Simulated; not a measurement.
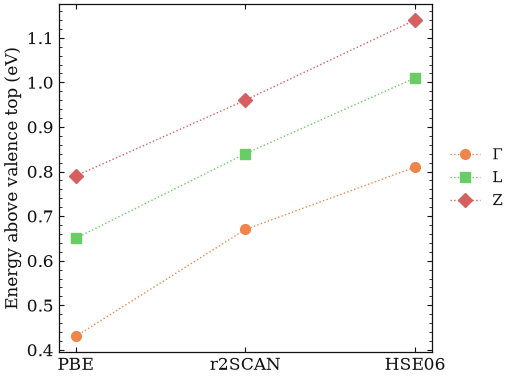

Lowest conduction level at each named k point, counted from the valence-band top at Γ, by several methods on one cell of Bi₂Te₃, space group C2/m (No. 12), 5 atoms in the primitive cell, relaxed with r2SCAN+rVV10, then under −2 % uniaxial x strain; a = 10.75 Å, b = 10.75 Å, c = 10.76 Å, α = 23.45°, β = 23.45°, γ = 23.10°. All runs are without spin-orbit coupling and carry no moments. Points keep the names that they have in the unstrained cell. The names follow the standardised cell of this lattice; in reduced coordinates of the cell that was run, L is (0.5, 0, 0) and Z is (0.5, 0.5, 0.5).

Does HSE06 shift these levels rigidly from PBE?

The shifts are +0.38 eV at Γ, +0.36 eV at L and +0.35 eV at Z, and at points that aren't plotted +0.35 eV (F): over the named points that both runs hold, a spread of 0.03 eV on a mean of 0.36 eV, so one shift describes them well.

How do the methods rank at Γ?

From low to high: PBE 0.43, r2SCAN 0.67, HSE06 0.81 eV.

Do the methods agree on which of these conduction levels is lowest?

Yes: all put it at Γ.

| method | program | Γ (eV) | L (eV) | Z (eV) |
| --- | --- | --- | --- | --- |
| PBE | unnamed code | 0.43 | 0.65 | 0.79 |
| r2SCAN | unnamed code | 0.67 | 0.84 | 0.96 |
| HSE06 | unnamed code | 0.81 | 1.01 | 1.14 |

Settings. PBE: built-in PAW set, 8×8×8 k mesh, 420 eV cutoff, Fermi-Dirac smearing of 0.02 eV. r2SCAN: built-in PAW set, 8×8×8 k mesh, 500 eV cutoff, fixed occupations. HSE06: built-in PAW set, 4×4×4 k mesh, 420 eV cutoff, fixed occupations.

With spin-orbit coupling the bands at Γ invert, which makes this a topological insulator. The cell was built by a generator and needn't be a form met in nature. Spin-orbit coupling is left out, which matters for Bi and Te. r2SCAN and HSE06: the PAW data sets were made with another functional. HSE06: the k mesh is coarse, so the values aren't converged, least of all with exact exchange. The names follow the standardised cell of this lattice; in reduced coordinates of the cell that was run, F is (0.5, 0, 0.5).

Wall-clock times with 5 atoms in the input: PBE single point, 17 s; r2SCAN single point, 38 s; HSE06 single point, 3.2 min. They ran on 4 threads of Arm Neoverse V2. Launch command: `dft run input.yaml --threads 4 --pin off --max-ram 4608MiB --backend cpu --events-out ev --progress --plain --runs-dir out`. The times give a sense of scale, and aren't a controlled comparison. The hosts were shared with other jobs. The program was a development build.
